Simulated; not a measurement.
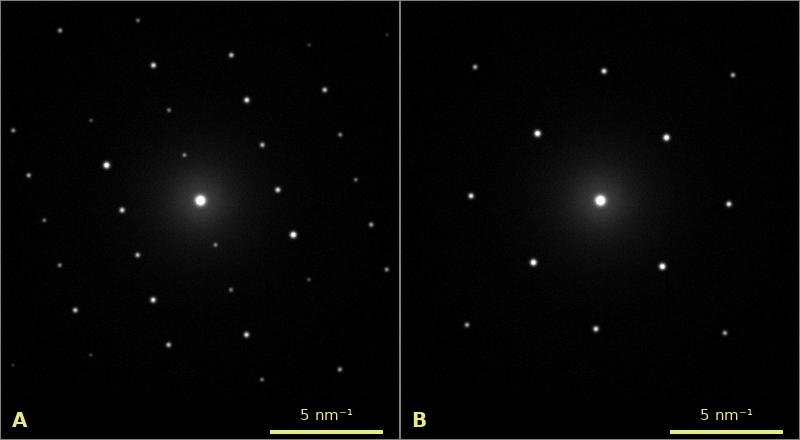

Kinematic electron diffraction patterns (120 kV, B = 0.5 Å², same scale, each along a low-index zone) of two structures of composition P, each relaxed at zero pressure with the program, DFT r2SCAN, scalar-relativistic, plane waves, PAW.

The structures (standard cells):
1. Pm-3m (No. 221), a = 2.436 Å, 1 atom; generated start, possibly hypothetical
2. R-3m (No. 166), a = 3.336 Å, c = 14.032 Å (hexagonal axes), 9 atoms; generated start, possibly hypothetical

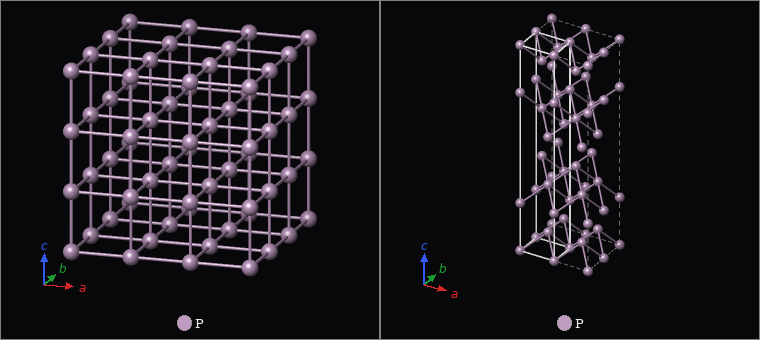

Drawings of the structures 1 to 2, from left to right (each may span several cells).

**Which pattern belongs to which structure, and along which zone?**

A is structure 2 along [100] or an equivalent direction: oblique net of 0 0 3 at d = 4.68 Å and 0 -1 1 at d = 2.83 Å, 78.4° apart (some points of this net are extinct or too weak to see). B is structure 1 along [001] or an equivalent direction: square net of 1 0 0 at d = 2.44 Å and 0 1 0 at d = 2.44 Å, 90.0° apart.

**Rank the structures by their computed energy.**

Structure 1 (Pm-3m, 14.46 Å³ an atom) is the lowest of these; structure 2 (R-3m, 15.03 Å³ an atom) lies about 250 meV an atom higher. These are static energies at 0 K; other structures, not shown, may lie lower still.

Of two timed runs behind this (r2SCAN cell relaxation), the shorter took 12 s of wall time and the longer 3.3 min, on one thread (processor not recorded). The program was a development build.
